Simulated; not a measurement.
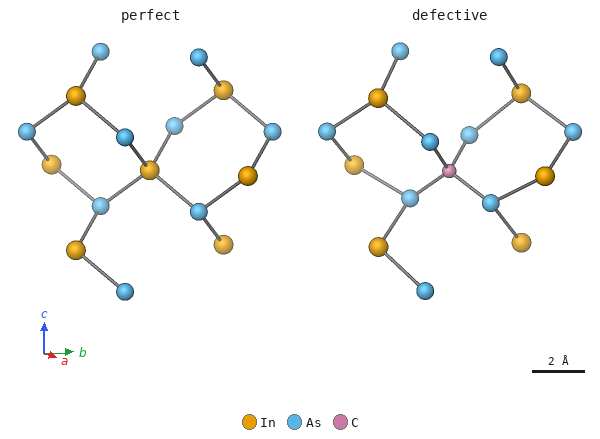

Left: perfect InAs. Right: the same region with one point defect, after relaxing the atoms in a supercell of 64 sites. Style: ball-and-stick. Shown: the atoms within 5.4 Å of one point, in a slice 4.2 Å thick across the line of sight, slightly off an axis.

Method: DFT, PBEsol, PAW, plane waves. Settings: plane-wave cutoff 420 eV; k-point mesh 1 × 1 × 1; mesh shifted by (0.25, 0.25, 0.25); no spin polarisation. Fermi-Dirac smearing of 0.01 eV. A uniform background neutralises the charged cell. The axes drawn are those of the host's conventional cell.

Which defect is it?

An indium atom is replaced by carbon.

The charge state of the cell is −1.

What does the relaxation do around it?

In the host the In atom has 4 As at 2.64 Å; the C atom ends with 4 As at 2.13 to 2.14 Å. Of the host's atoms, an arsenic atom moves furthest from its site, by 0.54 Å.

Limits of the set-up: the cell is charged, on a uniform background, and energies carry no finite-size correction.

The PBEsol relaxation behind this (64 atoms in its input) took 13 s of wall time on one NVIDIA GB300 GPU, with 8 threads of Arm Neoverse V2. Command: `dft run in.yaml --threads 8 --pin off --max-ram 118750MiB --runs-dir r --events-out ev --progress --plain --backend cuda --devices 0,`. The machine was shared, and the program was a development build.
